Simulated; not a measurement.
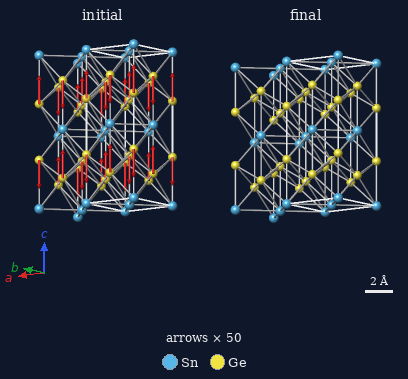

The structure of crystalline SnGe₂ (a generated structure, set up in Fmmm) before (left) and after (right) a relaxation, at one scale. The red arrows give the displacements (the part carried along by the change of the cell is left out), magnified 50 times.

A ball-and-stick model of the conventional cell (4 times the calculation's cell), repeated 2 × 1 × 1 with one cell outlined, seen from a free direction. Lengths and directions refer to the drawn axes.

Method: DFT PBE, scalar-relativistic, plane waves, PAW. Settings: plane-wave cutoff 420 eV; k-point mesh 14 × 14 × 14; occupations gaussian; smearing width 0.1 eV; no spin polarisation; cell and atoms relaxed; force threshold 0.01 eV/Å; at most 80 steps.

Summarise the run.

Answer. The largest moves relative to the cell, 0.045 Å, are those of Ge atoms. Sn stays in place. Cell: a 4.509 → 4.896 Å (+8.6 %), b 4.945 → 4.897 Å (−1.0 %), c 11.891 → 11.018 Å (−7.3 %). Volume −0.4 %. Among the contacts that change: Ge–Sn 3.774 → 3.452 Å, Ge–Ge 2.946 → 2.818 Å, Sn–Sn 3.346 → 3.462 Å, Ge–Sn 3.291 → 3.198 Å. Bond angles that change, for instance: Ge–Ge–Ge 109.2° → 120.6°, Sn–Ge–Ge 79.3° → 69.7°, Sn–Ge–Sn 92.1° → 99.9°. The space group (tolerance 0.01 Å) goes from Fmmm (No. 69) to I4/mmm (No. 139). After 9 accepted moves (12 points after the start) the energy has fallen by 23.6 meV per cell of the calculation. The largest force component goes from 0.012 to 0.00015 eV/Å. Pressure: 0.46 GPa at the start and 0.01 GPa at the end. The line search rejected the trial step at point 6 of the run, counted from 0. The SCF was repeated twice at an unchanged geometry on a basis and grid sized afresh for the cell, which shifted the energy by 0.7 meV per cell of the calculation at most.

Timing: the PBE cell relaxation behind this (3 atoms in its input) took 6.2 min of wall time on one thread of Intel Xeon Platinum 8488C (Sapphire Rapids), with a peak memory of 0.91 GiB. The command was `dft run input.yaml --threads 1 --pin off --max-ram 2560MiB --backend cpu --events-out ev --progress --plain --runs-dir out`. The host was shared, so the time is rough. The program was a development build.
